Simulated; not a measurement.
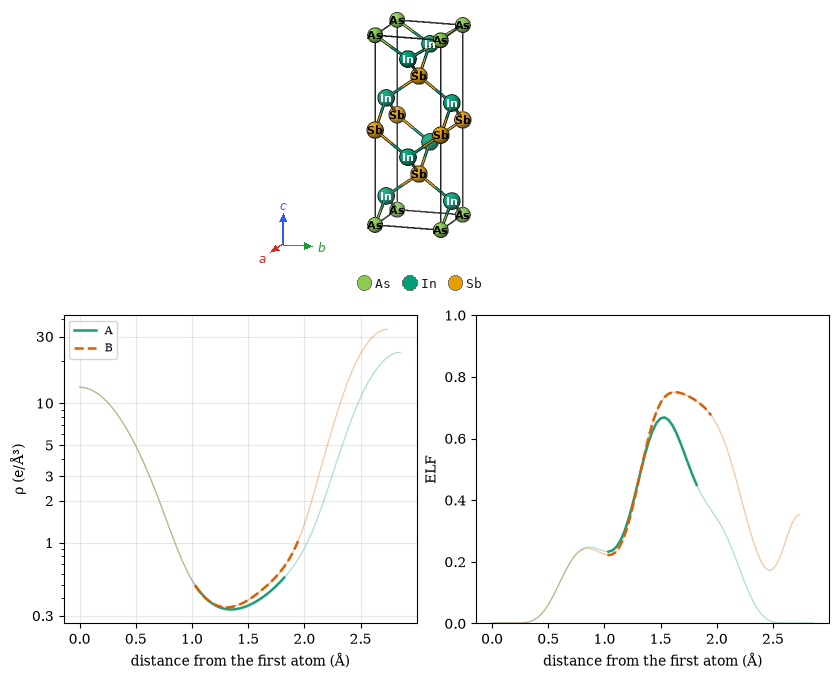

*In₄Sb₃As. Valence electron density and electron localisation function along straight lines between neighbouring atoms. Thin, pale parts lie inside the atomic spheres. The structure is drawn too.*

Space group P-4m2; started from the ordered alloy on zincblende lattice prototype, which need not be the ambient phase.

All numbers below come from DFT, PBE, plane waves, PAW.

In a PAW calculation such maps are meaningful between the atoms, not at the nuclei.

Which curve belongs to which contact (In–As and In–Sb)? The first atom named is at distance zero.

Curve A: In–Sb (2.86 Å): the density is about 0.34 e/Å³ at the midpoint; the ELF peaks at about 0.65 between the atoms. Curve B: In–As (2.74 Å): ρ is about 0.35 e/Å³ halfway; the ELF peaks at about 0.75 between the atoms, as expected for localised, covalent bonding.

The PBE relaxation behind this (8 atoms in its input) took 39 s of wall time on 4 threads of Arm Neoverse V2, with a peak memory of 0.86 GiB. The host was shared, and the program was a development build.
